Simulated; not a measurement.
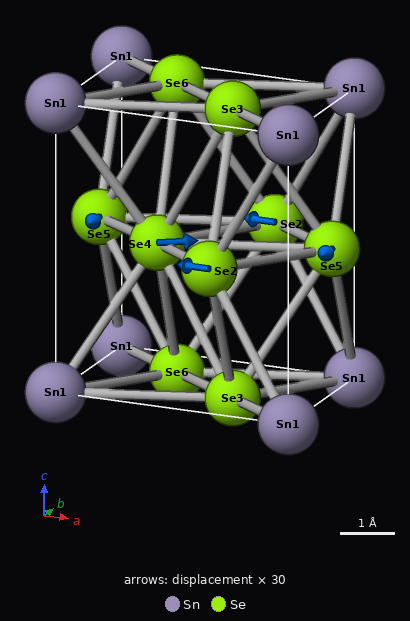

This is a relaxation of a crystal of SnSe5 (a generated structure, set up in P-62m) (coarse preliminary run). The starting structure is drawn; blue arrows show the displacements (the part carried along by the change of the cell is left out), 30 times their true length.

Style: ball-and-stick. Shown: the cell of the calculation, slightly off an axis.

Method: DFT PBE, scalar-relativistic, plane waves, PAW.

The input:
```yaml
crystal:
  lattice:
    - [5.88039446, 0.0, 0.0]
    - [-2.94019723, 5.09257099, 0.0]
    - [0.0, 0.0, 5.48440092]
  atoms:
    - { symbol: Sn, position: [0.0, 0.0, 0.0] }
    - { symbol: Se, position: [0.65997303, 0.0, 0.5] }
    - { symbol: Se, position: [0.66666667, 0.33333333, 0.0] }
    - { symbol: Se, position: [0.34002697, 0.34002697, 0.5] }
    - { symbol: Se, position: [0.0, 0.65997303, 0.5] }
    - { symbol: Se, position: [0.33333333, 0.66666667, 0.0] }
basis:
  ecutwfc: 420
kpoints:
  mp_grid: { grid: [3, 3, 4] }
hamiltonian:
  xc: pbe
scf:
  occupations: { method: gaussian, width: 0.1 }
  lower_state_search: "off"
output:
  forces: true
  stress: true
  eigenvalues: true
relax:
  adjacent_minimum: "off"
  f_tol: 0.04
  max_steps: 70
  cell: { stress_tol: 0.4 }
```

Command:
```bash
dft run input.yaml --threads 1 --pin off --max-ram 2560MiB --backend cpu --events-out ev --progress --plain --runs-dir out
```

### Which element moves most?

Selenium: up to 0.027 Å, against 0.000 Å for tin.

### Describe the change and its energy.

After 8 accepted moves (9 points after the start) the energy has fallen by 397 meV per atom. Largest force component: 0.29 eV/Å at the start, 0.007 eV/Å at the end. The pressure goes from −8.02 to −0.08 GPa. The SCF was repeated once at an unchanged geometry on a basis and grid sized afresh for the cell, which shifted the energy by 0.5 meV per atom at most. The largest moves relative to the cell, 0.027 Å, are those of Se2, Se4 and Se5. Se2 goes along −a. Sn stays in place. The volume changes by −11.9 %, with a = b 5.880 → 6.593 Å (+12.1 %), c 5.484 → 3.842 Å (−29.9 %). Near-neighbour distances that change, for instance: Se2–Se4 3.463 → 3.930 Å, Se2–Se3 3.359 → 2.893 Å, Sn1–Se2 3.394 → 2.973 Å, Se3–Se6 3.395 → 3.807 Å. The space group stays P-62m (No. 189). Cost: 97 s on 1 thread of Arm Neoverse V1 (shared host), peak memory 0.4 GiB.

Limits of the set-up: without a dispersion correction the spacing of layers or molecules that only dispersion holds together is unreliable.
